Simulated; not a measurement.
System: Nb.

Input

```
crystal:
  lattice:
    - [2.9453271743, 0.0, 0.0]
    - [-1.4726635871, 2.5507281554, 0.0]
    - [0.0, 0.0, 5.3712137267]
  atoms:
    - { symbol: Nb, position: [0.3333333333, 0.6666666667, 0.25], spin: 1.0 }
    - { symbol: Nb, position: [0.6666666667, 0.3333333333, 0.75], spin: 1.0 }
hamiltonian:
  xc: pbe
  pseudopotentials:
    kind: paw
    paw:
      Nb: "pseudopotentials/Nb.paw"
basis:
  ecutwfc: 420
  fft_grid_basis: typed
kpoints:
  mp_grid: { grid: [14, 14, 7], shift: [0, 0, 0] }
magnetization:
  spin_polarized: true
scf:
  occupations: { method: fermi_dirac, width: 0.05 }
  lower_state_search: "off"
output:
  stress: true
  write_density: true
  write_potential: true
  elf: true
  volumetric_format: npy
```

Command:

```sh
dft run input.yaml --threads 2 --pin off --max-ram 6144MiB --backend cpu --events-out ev --progress --plain --runs-dir out
```

Below, planes, directions and counts refer to the conventional cell (a = 2.95 Å, b = 2.95 Å, c = 5.37 Å, α = 90.00°, β = 90.00°, γ = 120.00°).

Space group P6₃/mmc; set up as Nb, hcp; a generated structure, not necessarily the stable one; changed on purpose from its base cell (volume × 1.08); computed pressure about −11 GPa in this cell; the program warned that a starting moment wasn't kept; spin-polarised, but the moments vanished.

Method: DFT, PBE, plane waves (420 eV) with PAW, scalar-relativistic.

What will maps of the valence pseudo-density and electron localisation function show?

Answer. Nb–Nb (2.95 Å): ρ is about 0.26 e/Å³ halfway; the ELF is about 0.25 at the midpoint (no localised pair shows between them).

Does the calculation make it a metal, or give it a gap?

Answer. It has no gap at the Fermi level in this calculation.

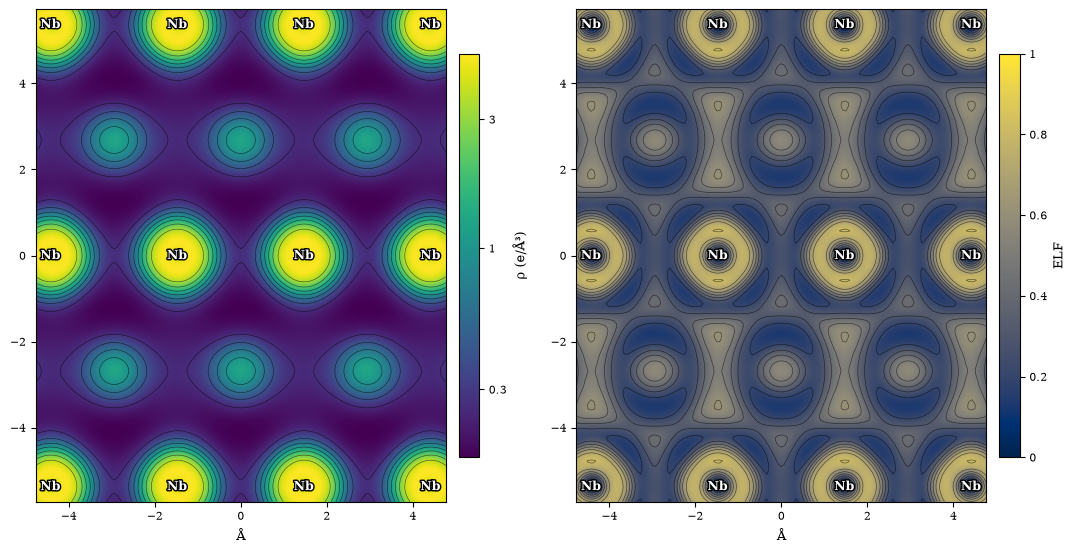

Computed valence pseudo-density and electron localisation function on the (100) plane of the conventional cell, in this order. Atoms just off the plane (Nb, 0.9 Å away) can leave unmarked features too.

In a PAW calculation such maps are meaningful between the atoms, not at the nuclei.

Timing: a run of the PBE equation of state behind this (2 atoms in its input) took 5.1 s (wall time) on 2 threads of Intel Xeon 6975P-C (Granite Rapids), with a peak memory of 0.45 GiB. The host was shared, so the time is rough. The program was a development build.
